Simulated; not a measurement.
System: ZrAs.

The calculation's input:

```
crystal:
  lattice:
    - [3.7646199842, 0.0, 0.0]
    - [-1.8823099921, 3.2602565419, 0.0]
    - [0.0, 0.0, 6.6958771219]
  atoms:
    - { symbol: Zr, position: [0.3333333333, 0.6666666667, 0.25] }
    - { symbol: Zr, position: [0.6666666667, 0.3333333333, 0.75] }
    - { symbol: As, position: [0.0, 0.0, 0.0] }
    - { symbol: As, position: [0.0, 0.0, 0.5] }
basis:
  ecutwfc: 500
  ecutrho_ratio: 4
kpoints:
  mp_grid: { grid: [10, 10, 6] }
hamiltonian:
  xc: r2scan
scf:
  occupations: { method: gaussian, width: 0.05 }
output:
  forces: true
  stress: true
  eigenvalues: true
  populations: true
  write_density: true
  write_potential: true
  elf: true
  volumetric_format: npy
```

Launched as:

```sh
dft run input.yaml --threads 2 --pin off --max-ram 2662MiB --backend cpu --events-out ev --progress --plain --runs-dir out
```

Below, planes, directions and counts refer to the conventional cell (a = 3.76 Å, b = 3.76 Å, c = 6.70 Å, α = 90.00°, β = 90.00°, γ = 120.00°).

Space group P6₃/mmc; started from the antiNiAs prototype, which need not be the ambient phase.

All numbers below come from an electronic-structure code, DFT r2SCAN, scalar-relativistic, plane waves, PAW.

Predict the valence pseudo-density and electron localisation function between the atoms.

Zr–As (2.74 Å): ρ at the midpoint is about 0.33 e/Å³; the ELF is about 0.40 at the midpoint.

Does the calculation make it a metal, or give it a gap?

It has no gap at the Fermi level in this calculation.

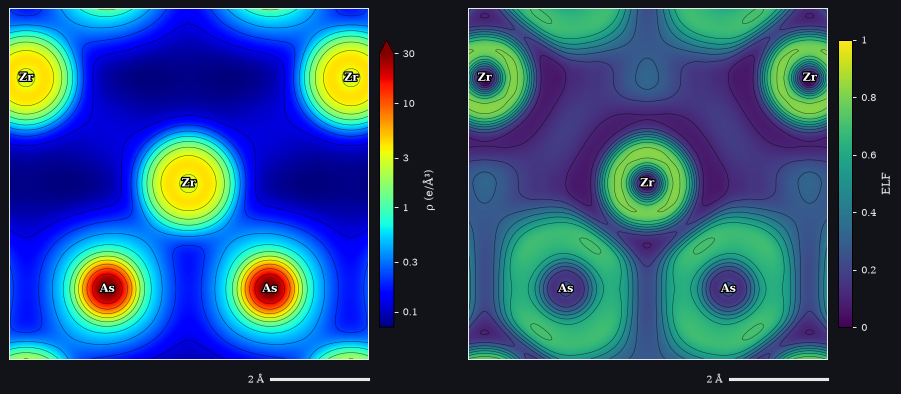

Computed valence pseudo-density and electron localisation function on the (110) plane of the conventional cell, in this order. 

The density is the valence pseudo-density of a PAW calculation; it isn't the true density close to the nuclei.

Timing: the r2SCAN single point behind this (4 atoms in its input) took 13 s (wall time) on 2 threads of Arm Neoverse V2, with a peak memory of 0.63 GiB. The host was shared with other jobs. The program was a development build.
